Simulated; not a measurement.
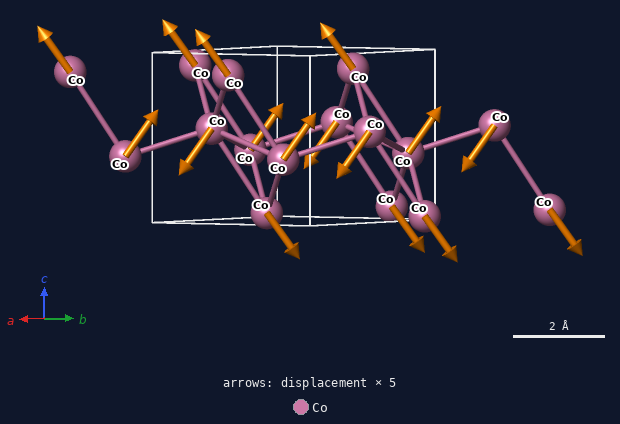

A relaxation of crystalline Co (built on the alpha-gallium_64 type) (coarse preliminary run). The starting structure is drawn; orange arrows show the displacements (the part carried along by the change of the cell is left out), magnified 5 times.

Style: ball-and-stick. Shown: the cell of the calculation, repeated 2 × 2 × 1 with one cell outlined, from a free direction.

Case: alpha-gallium type (Cmce, No. 64).

The calculation used DFT r2SCAN, scalar-relativistic, plane waves, PAW. Settings: plane-wave cutoff 500 eV; k-point mesh 6 × 6 × 4; occupations gaussian; smearing width 0.1 eV; collinear spin; cell and atoms relaxed; force threshold 0.04 eV/Å; at most 70 steps.

What happened in the run?

Answer. The largest moves relative to the cell, 0.26 Å, are those of Co atoms. Cell: a = b 3.715 → 4.790 Å (+28.9 %), c 3.781 → 2.649 Å (−29.9 %), γ 118.9° → 130.8°. Volume +0.7 %. Near-neighbour distances that change, for instance: Co–Co 3.120 → 2.394 Å, Co–Co 2.340 → 2.823 Å, Co–Co 2.040 → 2.357 Å, Co–Co 2.265 → 2.397 Å. New bonds form: Co–Co (3.12 → 2.39 Å). Bond angles that change, for instance: Co–Co–Co 113.1° → 67.1°, Co–Co–Co 106.5° → 146.5°, Co–Co–Co 118.2° → 107.8°. The space group (tolerance 0.01 Å) goes from Cmce (No. 64) to Fmmm (No. 69). The energy falls by 2.106 eV per cell of the calculation in 16 accepted moves (18 points after the start). The largest force component goes from 1 to 0.0021 eV/Å. The pressure goes from 26.75 to 0.17 GPa. At 2 points the geometry stayed and the basis and grid were re-selected for the new cell (energy shift of 0.178 eV per cell of the calculation at most each time).

Limits of the set-up: the k-point mesh is coarse for a cell with partly filled bands.

Cost: the r2SCAN cell relaxation behind this (4 atoms in its input) needed 2.9 min of wall time on 4 threads (processor not recorded). The program was a development build.
